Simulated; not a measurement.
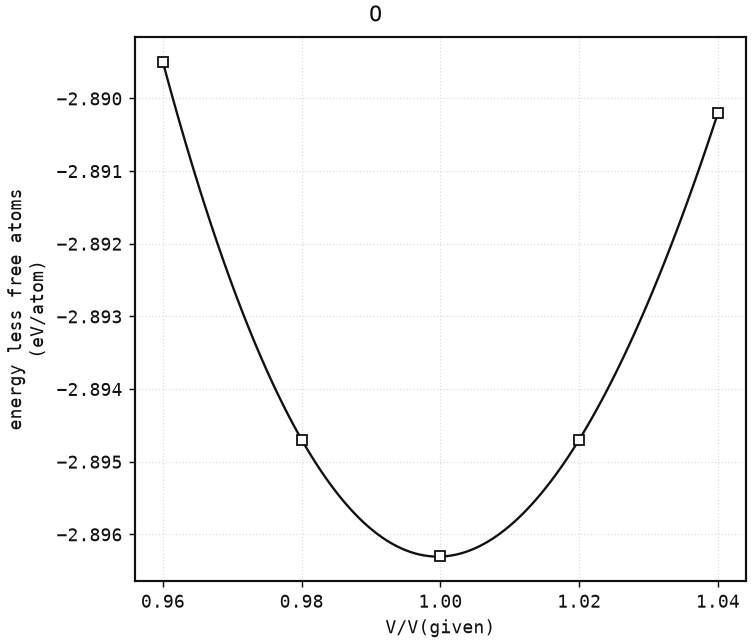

The picture above shows the energy less free atoms against V/V(given) for O, space group P6_3/mmc (No. 194).

The given structure:
```
CELL_PARAMETERS angstrom
2.67595 0.00000 0.00000
-1.33797 2.31744 0.00000
0.00000 0.00000 2.62922
ATOMIC_POSITIONS crystal
O 0.33333 0.66667 0.25000
O 0.66667 0.33333 0.75000
```

Calculation: periodic Kohn-Sham DFT of a crystal at fixed atoms, scaled to the stated factor times the given cell; pressure positive in compression, energy less spherical unpolarised free atoms. Level: PBE.

- method: all-electron LAPW
- relativity: scalar
- k mesh: 15×15×8
- occupations: Fermi–Dirac
- smearing width: 0.08 eV
- basis error target: 1 (meV/atom)
- nucleus: Gaussian

V(given) is 8.15 Å³/atom.

From this curve and the settings, what does the calculation give for the pressure at the same points?

The pressure falls from 7.0 GPa at V/V(given) 0.96 to −5.7 GPa at 1.04, and changes sign near 1.00.

```csv
V/V(given),pressure (GPa)
0.96,7.0
0.98,3.3
1.00,0.0
1.02,-3.0
1.04,-5.7
```

Caveats: a lower magnetic state may exist; shape and atomic fractions are frozen while scaling, which makes layered, chain and framework solids too stiff.

Run times: 5 timed runs behind this (inputs of 2 atoms) took 7.3 to 10 s of wall time each (median 8 s), on one thread (processor not recorded). The program was a development build.
